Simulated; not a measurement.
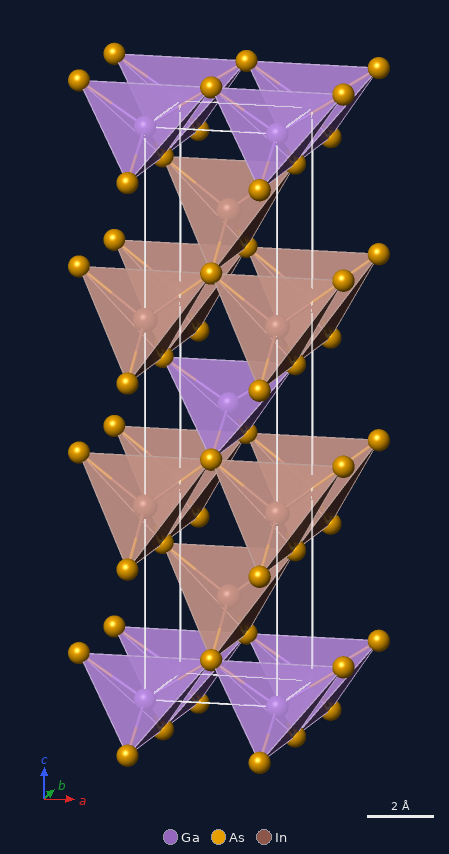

View slightly off an axis, drawn as a polyhedral model. The parallelepiped is the conventional unit cell. A few atoms beyond the faces are included.

In2GaAs3, space group I-4m2 (No. 119), a = 4.207 Å, b = 4.207 Å, c = 17.975 Å, α = 90.00°, β = 90.00°, γ = 90.00°. The model was built from a structure type filled with these elements by a generator (whether the compound takes this form wasn't checked). Earlier steps of the study, as a rule a relaxation of our own, may have changed the cell and positions, so they can lie some per cent off the listed ones. It went into a calculation with the program.

This one geometry was computed with an electronic-structure code (DFT, plane waves, PAW) at three levels of theory: r2SCAN, PBE with spin-orbit coupling and HSE06. It was relaxed beforehand with r2SCAN.

Which level gives the highest pressure at this volume, and what does that say about its equilibrium volume?

Highest: PBE with spin-orbit coupling (2.2 GPa), which points to the largest equilibrium volume. Lowest, with the smallest volume: r2SCAN (0.0 GPa) and HSE06 (0.1 GPa). Levels within 0.5 GPa of each other can't be told apart.

How does the band gap change with the level of theory?

PBE with spin-orbit coupling: a gap of 0.07 eV, direct; r2SCAN: a gap of 0.20 eV, direct; HSE06: a gap of 0.51 eV, direct.

Collect the results in a table.

| level | cutoff (eV) | k-mesh of the run's cell | gap (eV) | pressure (GPa) |
| --- | --- | --- | --- | --- |
| r2SCAN | 500 | 8×8×8 | 0.20 | 0.0 |
| PBE with spin-orbit coupling | 420 | 8×8×8 | 0.07 | 2.2 |
| HSE06 | 420 | 6×6×6 | 0.51 | 0.1 |

Gaps are taken on the k-mesh or band path of each run.

Time and hardware: 3 timed runs behind this (inputs of 6 atoms) needed 21 s to 13 min of wall time each, on 4 threads of Intel Xeon Platinum 8259CL (Skylake/Cascade Lake). Of these: r2SCAN single point, 21 s; HSE06 single point, 13 min. Launch command: `dft run input.yaml --threads 4 --pin off --max-ram 6451MiB --backend cpu --events-out ev --progress --plain --runs-dir out`. This isn't a like-for-like benchmark. The hosts were shared, and the program was a development build.
